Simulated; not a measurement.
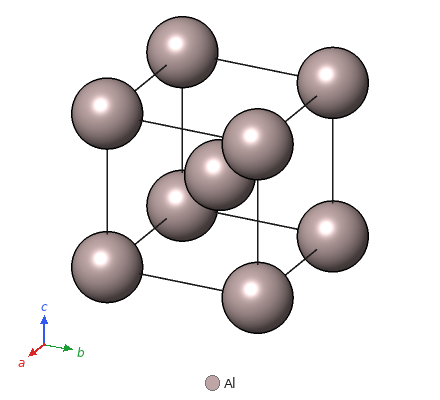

Al (Im-3m, No. 229): the input geometry of a calculation; the starting structure was generated, so it need not be a known form of this composition.

```cif
data_structure
_symmetry_space_group_name_H-M 'P 1'
_symmetry_Int_Tables_number 1
_cell_length_a 3.3135
_cell_length_b 3.3135
_cell_length_c 3.3135
_cell_angle_alpha 90.000
_cell_angle_beta 90.000
_cell_angle_gamma 90.000
_cell_volume 36.38
loop_
_atom_site_label
_atom_site_type_symbol
_atom_site_fract_x
_atom_site_fract_y
_atom_site_fract_z
_atom_site_occupancy
Al1 Al 0.00000 0.00000 0.00000 1
Al2 Al 0.50000 0.50000 0.50000 1
```

What will a Z-contrast image along [211] show? Simulated incoherent Z contrast: every atom adds Z^1.6 spread by a probe of 0.55 Å full width; channelling and multiple scattering are left out. The probe carries 25 % of its weight in a tail 2.5 times as wide. Shot noise and a slight drift were added.

Answer. The columns repeat on a rectangular net of 0.96 × 2.34 Å (plane group p2mm). All columns are alike (Al). The shortest distance between visible columns is 0.96 Å in projection. Along the beam the structure repeats every 8.12 Å (by the cell; the image doesn't show it).

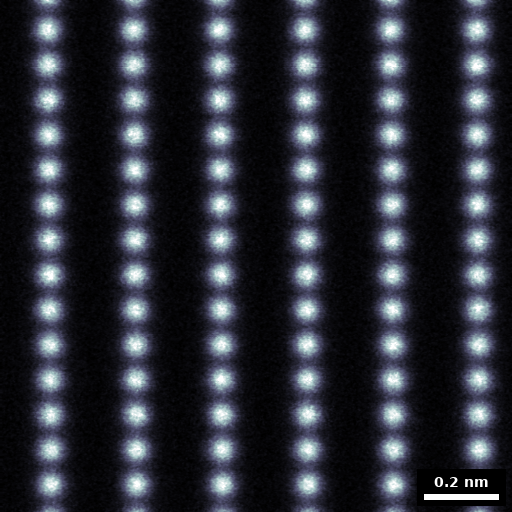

The simulated image.

Time and hardware: the calculation behind this took 1.3 s (wall time) on 2 threads of Arm Neoverse V1. Command: `dft run input.yaml --threads 2 --pin off --max-ram 5120MiB --backend cpu --events-out ev --progress --plain --runs-dir out`. The host was shared, and the program was a development build.
